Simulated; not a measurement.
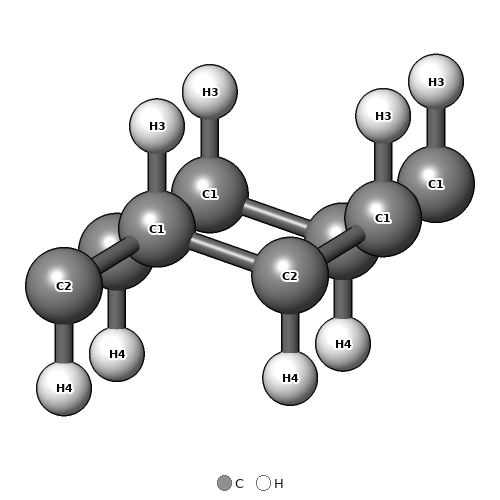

The system is a two-dimensional sheet of HC of the chair type (4 atoms in the cell); the picture shows the reference structure. The lattice constant and the thickness of a sheet are varied, nothing relaxed. First axis: lattice constant a of the sheet (both vectors scaled alike). Second axis: thickness: height of H3 above H4, all heights scaled alike. Grid: 7 × 7 points. Points are written as (first, second). Energies are in meV/atom, from the lowest grid point. All numbers below come from DFT PBE+D3(BJ), scalar-relativistic, plane waves, PAW. Settings: cutoff 420 eV, k-mesh 12×12×1, gaussian smearing 0.02 eV, no spin polarisation.

Its coordinates:

```
CELL_PARAMETERS angstrom
2.53300 0.00000 0.00000
-1.26650 2.19364 0.00000
0.00000 0.00000 32.00000
ATOMIC_POSITIONS crystal
C 0.33333 0.66667 0.50716
C 0.66667 0.33333 0.49284
H 0.33333 0.66667 0.54181
H 0.66667 0.33333 0.45819
```

Range: lattice constant a of the sheet (both vectors scaled alike) from 2.406 to 2.659 Å; thickness: height of H3 above H4, all heights scaled alike from 2.502 to 2.850 Å.

### What landscape does the calculation give?

The lowest grid point is at (2.533 Å, 2.676 Å). No other kind of well shows on this grid. The highest grid point, (2.406 Å, 2.502 Å), lies 127 meV/atom above the lowest. Round the minimum the two coordinates are weakly coupled (coupling 0.06 in units of the two stiffnesses).

```tsv
second ↓, first →	2.406	2.448	2.490	2.533	2.575	2.617	2.659
2.850	102	65	45	40	48	67	96
2.792	82	45	24	18	26	45	73
2.734	70	32	11	5	12	30	58
2.676	68	29	7	0	6	24	52
2.618	75	36	13	5	11	28	55
2.560	95	54	30	22	27	43	70
2.502	127	85	61	51	55	71	97
```

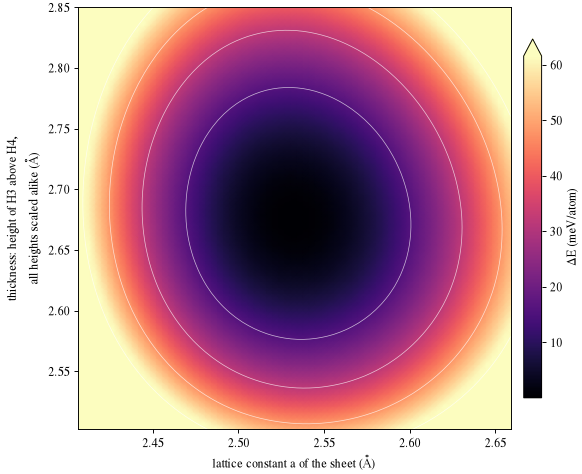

The picture shows a smooth colour map with a few white contour lines, one colour for all values above the top of the scale. Between grid points the surface is interpolated.

The whole map (49 points run) took 2.4 min on 1 thread of Intel(R) Xeon(R) Platinum 8375C CPU @ 2.90GHz (Ice Lake) (shared host).
